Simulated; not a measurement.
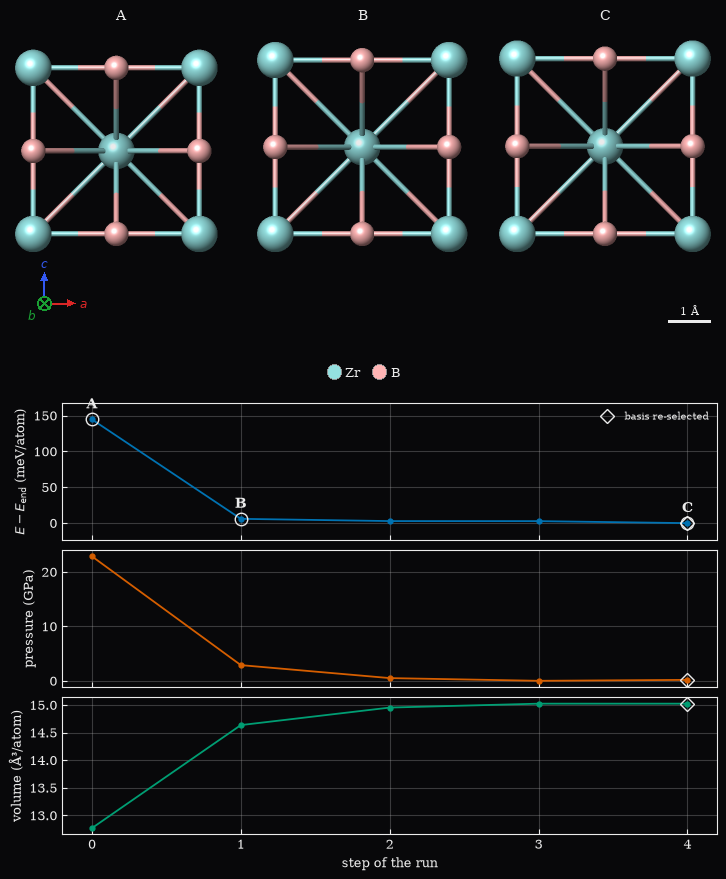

Frames of a relaxation of a crystal of Zr2B3 (a generated structure, set up in Pm-3m) (coarse preliminary run), marked on the history of the run. Style: ball-and-stick. Shown: the cell of the calculation, along the b axis.

Computed with an electronic-structure code, DFT PBE, scalar-relativistic, plane waves, PAW.

Input file:
```yaml
crystal:
  lattice:
    - [3.99702709, 0.0, 0.0]
    - [0.0, 3.99702709, 0.0]
    - [0.0, 0.0, 3.99702709]
  atoms:
    - { symbol: Zr, position: [0.0, 0.0, 0.0] }
    - { symbol: Zr, position: [0.5, 0.5, 0.5] }
    - { symbol: B, position: [0.5, 0.0, 0.0] }
    - { symbol: B, position: [0.0, 0.5, 0.0] }
    - { symbol: B, position: [0.0, 0.0, 0.5] }
basis:
  ecutwfc: 420
kpoints:
  mp_grid: { grid: [4, 4, 4] }
hamiltonian:
  xc: pbe
scf:
  occupations: { method: gaussian, width: 0.1 }
  lower_state_search: "off"
output:
  forces: true
  stress: true
  eigenvalues: true
relax:
  adjacent_minimum: "off"
  f_tol: 0.04
  max_steps: 70
  cell: { stress_tol: 0.4 }
```

Command:
```bash
dft run input.yaml --threads 1 --pin off --max-ram 2560MiB --backend cpu --events-out ev --progress --plain --runs-dir out
```

> What happens along the run?

No atom moves by more than 0.005 Å relative to the cell. The drawn cell changes as follows: a = b = c 3.997 → 4.220 Å (+5.6 %); the volume changes by +17.6 %. Among the contacts that change: Zr1–Zr2 3.462 → 3.654 Å, Zr2–B3 2.826 → 2.984 Å, Zr1–B3 1.999 → 2.110 Å. The space group stays Pm-3m (No. 221). After 3 accepted moves (4 points after the start) the energy has fallen by 145 meV per atom. All forces vanish by symmetry, so only the cell relaxes. The pressure goes from 22.87 to 0.19 GPa. At 1 point the geometry stayed and the basis and grid were re-selected for the new cell (energy shift of 2.8 meV per atom at most each time). Energy changes below include the shifts from bases selected anew. From step 0 to 1: volume +14.6 %, energy −139 meV per atom. From step 1 to 4: volume +2.7 %, energy −6.0 meV per atom.

Limits of the set-up: the k-point mesh may be coarse for a cell with partly filled bands.

Time and hardware: the PBE cell relaxation behind this (5 atoms in its input) took 7.8 s of wall time on one thread of Intel Xeon at 2.7 GHz, with a peak memory of 0.35 GiB. The host was shared with other jobs. The program was a development build.
